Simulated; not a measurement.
# What a change does: single-point calculation on GaN

System: GaN (2 atoms in the cell).
Method of run A: DFT LDA, scalar-relativistic, plane waves, PAW, no spin polarisation.

Text and figures count atoms from 1; the logs count them from 0 in places.

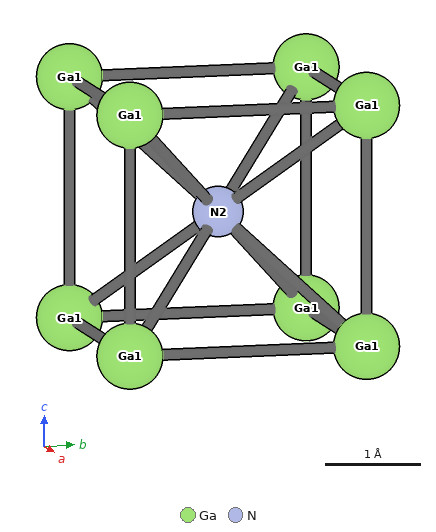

Fig. 1: The input geometry (ball-and-stick view of the cell of the calculation, seen slightly off an axis; atoms are numbered from 1 in the order of the input). An atom can appear more than once, as a periodic image. Near neighbours in the periodic cell (some may lie outside the picture): Ga has 6 Ga at 2.57 Å and 8 N at 2.23 Å; N has 8 Ga at 2.23 Å.

### Input, run A
```yaml
crystal:
  lattice:
    - [2.5703633984, 0.0, 0.0]
    - [0.0, 2.5703633984, 0.0]
    - [0.0, 0.0, 2.5703633984]
  atoms:
    - { symbol: Ga, position: [0.0, 0.0, 0.0] }
    - { symbol: "N", position: [0.5, 0.5, 0.5] }
basis:
  ecutwfc: 420
kpoints:
  mp_grid: { grid: [6, 6, 6] }
hamiltonian:
  xc: lda
scf:
  occupations: { method: gaussian, width: 0.05 }
output:
  forces: true
  stress: true
  eigenvalues: true
```

Command:
```bash
dft run input.yaml --threads 1 --pin off --max-ram 1228MiB --backend cpu --events-out ev --progress --plain --runs-dir out
```

Hardware: 1 thread of Arm Neoverse V2, 128 GiB of memory available, shared host.

### Output, shortened to warnings, some set-up lines, iterations and results (run A)
```
Basis set: ecut = 420 eV, 341 PW (Γ)
Symmetry: 48 space group operations
k-points: 20 of 216
Initial density: superposition of atomic densities (neutral atoms: chi_scale 0, normalization atom), corrected by the library's trained network
[...]
SCF iter   1: F=—  HF=-4078.598047 eV  |F-HF|=—  |Δ(HF+E_count)|=         —  Δρ=3.15e-2  dr2=1.69e-1  ethr=1.77e-3  ⟨swp⟩=4.8  Hψ=1373  notcnv=0
SCF iter   2: F=—  HF=-4078.579083 eV  |F-HF|=—  |Δ(HF+E_count)|=   1.90e-2  Δρ=1.21e-2  dr2=2.56e-2  ethr=9.41e-4  ⟨swp⟩=1.1  Hψ=421  notcnv=0
SCF iter   3: F=—  HF=-4078.575442 eV  |F-HF|=—  |Δ(HF+E_count)|=   3.64e-3  Δρ=3.48e-3  dr2=1.99e-3  ethr=1.42e-4  ⟨swp⟩=1.1  Hψ=261  notcnv=0
SCF iter   4: F=—  HF=-4078.575029 eV  |F-HF|=—  |Δ(HF+E_count)|=   4.13e-4  Δρ=1.38e-3  dr2=3.64e-4  ethr=1.11e-5  ⟨swp⟩=1.2  Hψ=268  notcnv=0
SCF iter   5: F=—  HF=-4078.574931 eV  |F-HF|=—  |Δ(HF+E_count)|=   9.78e-5  Δρ=5.62e-4  dr2=3.92e-5  ethr=2.02e-6  ⟨swp⟩=2.5  Hψ=404  notcnv=0
SCF iter   6: F=—  HF=-4078.574915 eV  |F-HF|=—  |Δ(HF+E_count)|=   1.57e-5  Δρ=2.67e-4  dr2=1.31e-5  ethr=2.18e-7  ⟨swp⟩=2.2  Hψ=376  notcnv=0
SCF iter   7: F=—  HF=-4078.574911 eV  |F-HF|=—  |Δ(HF+E_count)|=   3.98e-6  Δρ=3.90e-5  dr2=2.75e-7  ethr=7.27e-8  ⟨swp⟩=1.9  Hψ=306  notcnv=0
SCF iter   8: F=-4078.574911 eV  HF=-4078.574911 eV  |F-HF|=1.27e-8  |Δ(HF+E_count)|=   8.67e-8  Δρ=8.68e-6  dr2=1.43e-8  ethr=5.56e-10  ⟨swp⟩=5.0  Hψ=1190  notcnv=0
SCF 1 converged in 8 iterations: F = -4078.574911 eV  dr2 = 1.43e-8
SCF converged after 8 iterations
Free energy (F): -4078.574911 eV
Harris-Foulkes:  -4078.574911 eV  (|F-HF|=1.27e-8)
Internal energy: -4078.571843 eV  (E = F + TS)
E sigma→0 (E₀):  -4078.573377 eV
Entropy (-TS):   -0.003068 eV (-1.534 meV/atom)
Fermi energy:    16.024354 eV
--- Per-component energies (eV) ---
  E_band       = 73.798900
  E_kinetic    = 250.711337
  E_local      = -1545.711447  (includes V_loc(G=0)·N_el)
  E_nonlocal   = 479.784117
  E_hartree    = 734.015113
  E_xc         = -129.594345
  E_vxc        = -136.489176  (∫ρ·V_xc dr)
  E_paw        = -2035.745887  (= ΣΔE_a)
  E_vpaw       = -442.525599  (= ΣTr[D̂ρ^β])
  E_aug_tail   = -0.000063  (compensation charges beyond the density's cutoff)
  E_ewald      = -1833.839192
  E_core_change = 1.808524  (= ΣΔE_core)
  E_smearing   = -0.003068  (= −TS)
  E_closure    = -0.000000  (closes the sum)
  Σ components = -4078.574911   (vs F -4078.574911, Δ=0.00e0)
--- Forces (eV/Å), atoms counted from 1 ---
  atom   1  Ga     0.00000000     0.00000000     0.00000000
  atom   2  N      0.00000000    -0.00000000     0.00000000
  max |Σ_I F_I| component: 8.44e-30 eV/Å
--- Stress (GPa, compression-positive) ---
       28.807900      -0.000000       0.000000
       -0.000000      28.807900       0.000000
       -0.000000       0.000000      28.807900
  P = ⅓ Tr σ = 28.8079 GPa (288.079 kbar)
```

For run B the input was changed thus:
```diff
-    - [2.5703633984, 0.0, 0.0]
-    - [0.0, 2.5703633984, 0.0]
-    - [0.0, 0.0, 2.5703633984]
+    - [2.7614855551, 0.0, 0.0]
+    - [0.0, 2.7614855551, 0.0]
+    - [0.0, 0.0, 2.7614855551]
```

Predict how the results change.

With the same functional and potentials, run B lies 45.4 meV per atom lower. The pressure goes from 28.81 to −13.16 GPa. The volume per atom goes from 8.49 to 10.53 Å³. The SCF takes 7 iterations against 8. The plane waves at Γ go from 341 to 437.

### Output, shortened to warnings, some set-up lines, iterations and results (run B)
```
Basis set: ecut = 420 eV, 437 PW (Γ)
Symmetry: 48 space group operations
k-points: 20 of 216
Initial density: superposition of atomic densities (neutral atoms: chi_scale 0, normalization atom), corrected by the library's trained network
[...]
SCF iter   1: F=—  HF=-4078.723317 eV  |F-HF|=—  |Δ(HF+E_count)|=         —  Δρ=3.34e-2  dr2=2.63e-1  ethr=1.77e-3  ⟨swp⟩=4.5  Hψ=1346  notcnv=0
SCF iter   2: F=—  HF=-4078.668333 eV  |F-HF|=—  |Δ(HF+E_count)|=   5.50e-2  Δρ=7.31e-3  dr2=1.05e-2  ethr=1.46e-3  ⟨swp⟩=1.9  Hψ=484  notcnv=0  defer=2
SCF iter   3: F=—  HF=-4078.665754 eV  |F-HF|=—  |Δ(HF+E_count)|=   2.58e-3  Δρ=1.25e-3  dr2=2.54e-4  ethr=5.82e-5  ⟨swp⟩=2.0  Hψ=416  notcnv=0  defer=2
SCF iter   4: F=—  HF=-4078.665659 eV  |F-HF|=—  |Δ(HF+E_count)|=   9.47e-5  Δρ=6.06e-4  dr2=3.11e-5  ethr=1.41e-6  ⟨swp⟩=2.1  Hψ=402  notcnv=0  defer=2
SCF iter   5: F=—  HF=-4078.665652 eV  |F-HF|=—  |Δ(HF+E_count)|=   7.43e-6  Δρ=1.10e-4  dr2=1.49e-6  ethr=1.73e-7  ⟨swp⟩=2.1  Hψ=427  notcnv=0  defer=2
SCF iter   6: F=—  HF=-4078.665652 eV  |F-HF|=—  |Δ(HF+E_count)|=   6.28e-8  Δρ=4.26e-5  dr2=3.76e-7  ethr=5.56e-10  ⟨swp⟩=5.3  Hψ=1250  notcnv=0
SCF iter   7: F=-4078.665652 eV  HF=-4078.665652 eV  |F-HF|=1.25e-9  |Δ(HF+E_count)|=   6.11e-8  Δρ=4.39e-6  dr2=2.01e-9  ethr=5.56e-10  ⟨swp⟩=3.6  Hψ=736  notcnv=0
SCF 1 converged in 7 iterations: F = -4078.665652 eV  dr2 = 2.01e-9
SCF converged after 7 iterations
Free energy (F): -4078.665652 eV
Harris-Foulkes:  -4078.665652 eV  (|F-HF|=1.25e-9)
Internal energy: -4078.662049 eV  (E = F + TS)
E sigma→0 (E₀):  -4078.663850 eV
Entropy (-TS):   -0.003603 eV (-1.801 meV/atom)
Fermi energy:    11.689229 eV
--- Per-component energies (eV) ---
  E_band       = 11.779174
  E_kinetic    = 240.694873
  E_local      = -1728.641837  (includes V_loc(G=0)·N_el)
  E_nonlocal   = 477.202326
  E_hartree    = 796.718161
  E_xc         = -126.434012
  E_vxc        = -132.280982  (∫ρ·V_xc dr)
  E_paw        = -2033.090535  (= ΣΔE_a)
  E_vpaw       = -438.631865  (= ΣTr[D̂ρ^β])
  E_aug_tail   = -0.000197  (compensation charges beyond the density's cutoff)
  E_ewald      = -1706.919353
  E_core_change = 1.808524  (= ΣΔE_core)
  E_smearing   = -0.003603  (= −TS)
  E_closure    = 0.000000  (closes the sum)
  Σ components = -4078.665652   (vs F -4078.665652, Δ=0.00e0)
--- Forces (eV/Å), atoms counted from 1 ---
  atom   1  Ga    -0.00000000     0.00000000     0.00000000
  atom   2  N      0.00000000     0.00000000     0.00000000
  max |Σ_I F_I| component: 7.13e-30 eV/Å
--- Stress (GPa, compression-positive) ---
      -13.164134       0.000000      -0.000000
        0.000000     -13.164134       0.000000
        0.000000       0.000000     -13.164134
  P = ⅓ Tr σ = -13.1641 GPa (-131.641 kbar)
```

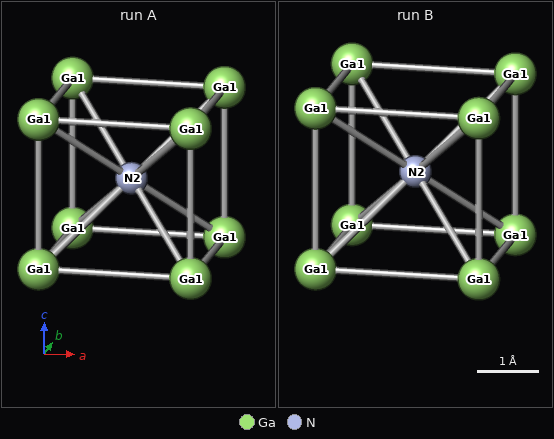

Fig. 2: The two input geometries at one scale (ball-and-stick view of the cell of the calculation, seen slightly off an axis). The atoms keep their places relative to the cell (all moves are under 0.005 Å). Cell: a = b = c 2.570 → 2.761 Å (+7.4 %). Volume +24.0 %. Among the contacts that change: Ga1–Ga1 2.570 → 2.761 Å, Ga1–N2 2.226 → 2.392 Å.

### The two runs side by side

| quantity | run A | run B |
| --- | --- | --- |
| outcome | converged | converged |
| free energy per atom (eV) | −2039.2875 | −2039.3328 |
| energy per atom, smearing taken to zero (eV) | −2039.2867 | −2039.3319 |
| gap on the mesh (eV) | 0.00 | 0.00 |
| pressure (GPa) | 28.81 | −13.16 |
| volume per atom (Å³) | 8.49 | 10.53 |
| largest force (eV/Å) | 0.000 | 0.000 |
| SCF iterations | 8 | 7 |
| irreducible k-points | 20 | 20 |
| plane waves at Γ | 341 | 437 |
| wall time (shared host) | 0.65 s | 0.69 s |

For run A: The cell is under a pressure of 29 GPa at this level, so it is not at its equilibrium volume. For run B: The cell is under a tension of 13.2 GPa at this level, so it is not at its equilibrium volume.
